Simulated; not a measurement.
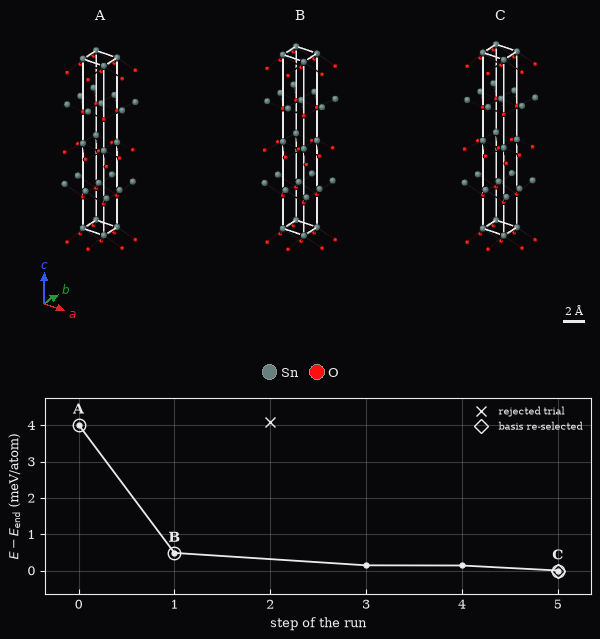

Frames of a relaxation of crystalline SnO (built on the 4H polytype type), marked on the history of the run. Style: ball-and-stick. Shown: the cell of the calculation, slightly off an axis.

The calculation used an electronic-structure code, DFT, r2SCAN+rVV10, plane waves, PAW. (plane-wave cutoff 500 eV; k-point mesh 12 × 12 × 2; occupations fermi dirac; smearing width 0.03 eV; no spin polarisation; cell and atoms relaxed; force threshold 0.01 eV/Å; at most 120 steps)

**Describe the path.**

The largest moves relative to the cell, 0.035 Å, are those of Sn and O atoms. By element the largest moves are O 0.035 Å, Sn 0.035 Å. The volume changes by +3.0 %, with a = b 3.289 → 3.278 Å (−0.4 %), c 16.800 → 17.436 Å (+3.8 %). Some distances before and after: O–Sn 2.182 → 2.164 Å. The space group stays P6_3mc (No. 186). The energy falls by 4.0 meV per atom in 3 accepted moves (5 points after the start). The largest force component goes from 0.23 to 0.0012 eV/Å. Pressure: −0.85 GPa at the start and −0.01 GPa at the end. The line search rejected the trial step at point 2 of the run, counted from 0. At 1 point the geometry stayed and the basis and grid were re-selected for the new cell (energy shift of 0.1 meV per atom at most each time). Cost: 85 s on 4 threads of Arm Neoverse V2, with other jobs on the host, peak memory 1 GiB. Energy changes below include the shifts from bases selected anew. From step 0 to 1: Sn and O atoms move most (0.04 Å), volume +2.2 %, energy −3.5 meV per atom. From step 1 to 5: Sn and O atoms move most (0.02 Å), volume +0.8 %, energy −0.5 meV per atom.

| step | E − E(0), meV/atom | largest force component, eV/Å | pressure, GPa | volume, Å³/atom | note |
| --- | --- | --- | --- | --- | --- |
| 0 | 0.00 | 0.2329 | -0.85 | 19.679 |  |
| 1 | -3.53 | 0.0659 | -0.21 | 20.115 |  |
| 2 | 0.08 | 0.2530 | 0.49 | 20.401 | rejected |
| 3 | -3.87 | 0.0189 | -0.04 | 20.230 |  |
| 4 | -3.88 | 0.0011 | -0.01 | 20.277 |  |
| 5 | -4.01 | 0.0012 | -0.01 | 20.277 | same geometry, new basis |
